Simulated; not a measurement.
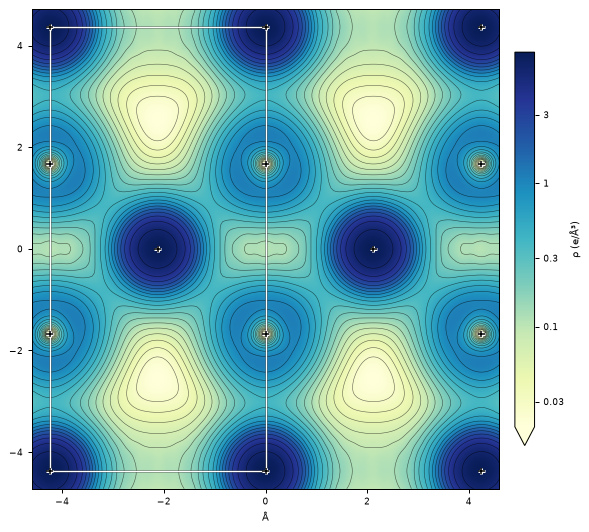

The valence pseudo-density on a plane through atoms (crosses mark nuclei in the plane).

Level of theory: DFT, r2SCAN+rVV10, plane waves, PAW.

Candidates:
A. BiS$_{2}$, a = 6.18 Å, b = 6.18 Å, c = 4.25 Å, α = 90.00°, β = 90.00°, γ = 90.00°. Space group P4₂/mnm; a cell that goes back to a database of computed crystals (as listed there, or changed since), not necessarily the ambient phase; started from the MgH2-136 prototype, which need not be the ambient phase.
B. YSb, a = 5.25 Å, b = 5.25 Å, c = 6.12 Å, α = 90.00°, β = 90.00°, γ = 120.00°. Space group P6₃/mmc; started from the h-MgO (five-fold) prototype, which need not be the ambient phase.

Which candidate gave the map?

Answer. Candidate A: BiS$_{2}$ on the (110) plane of the conventional cell, which holds Bi and S. Bi–S (2.69 Å): the density is about 0.38 e/Å³ at the midpoint.

Wall-clock times: r2SCAN+rVV10 single point (6 atoms), 35 s; r2SCAN+rVV10 relaxation (4 atoms), 52 s. They ran on 2 threads of Arm Neoverse V1. This isn't a like-for-like benchmark. The hosts were shared, and the program was a development build.
